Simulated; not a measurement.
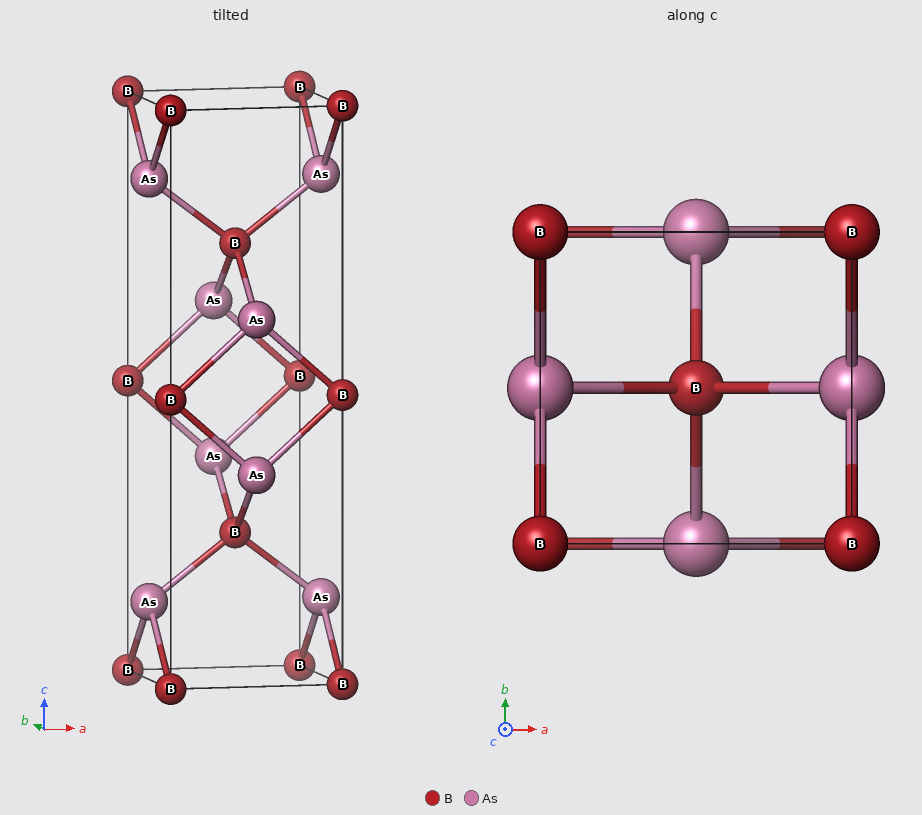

An orthographic ball-and-stick view of the structure, slightly off an axis and along the c axis. One conventional unit cell is outlined, and atoms on its boundary appear in each equivalent place. Cell: a = 3.28 Å, b = 3.28 Å, c = 10.78 Å, α = 90.00°, β = 90.00°, γ = 90.00°.

The initial geometry was a structure type filled with these elements by a generator (whether the compound takes this form wasn't checked). Earlier steps of the study may have refined or changed the cell and positions. It was the input of a calculation with the program.

What is this?

Answer. The formula is BAs. Its lattice is primitive tetragonal, its space group P4_2/mmc (No. 131). Cell content 4 B, 4 As; Z = 4. The coordination shell of B holds four As at about 2.1 to 2.2 Å. Each As atom has four B in a distorted tetrahedral arrangement at about 2.1 to 2.2 Å around it. The bonds build a three-dimensional framework.

Run with an electronic-structure code, DFT PBE, scalar-relativistic, plane waves, PAW and these settings: a kinetic-energy cutoff of 420 eV, the zone sampled with 12×12×4 points, Gaussian smearing of 0.1 eV, no spin polarisation.

What is the electronic character?

Answer. No gap: in this calculation bands cross the Fermi level.

What does a Bader analysis give?

Answer. B -0.07 to +0.04 e; As +0.01 e.

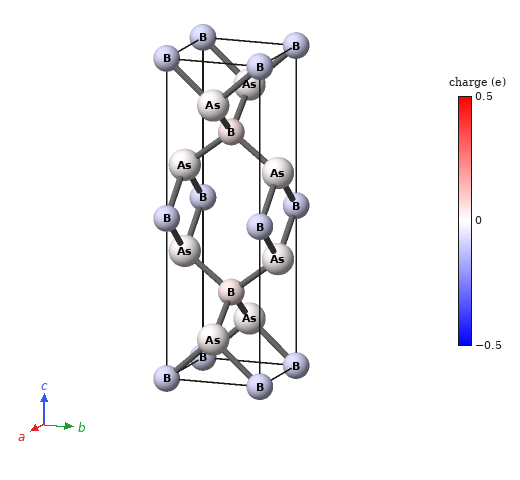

The atoms coloured by those charges. The run's cell of 8 atoms is drawn.

Do the forces and the stress vanish for this geometry?

Answer. Yes. The largest force is 0.01 eV/Å. The pressure is 0.0 GPa, close to zero.

Time and hardware: the PBE single point behind this (8 atoms in its input) took 2.4 min on one thread of Arm Neoverse V2, with a peak memory of 0.75 GiB. Launch command: `dft run input.yaml --threads 1 --pin off --max-ram 2560MiB --backend cpu --events-out ev --progress --plain --runs-dir out`. The host was shared, and the program was a development build.
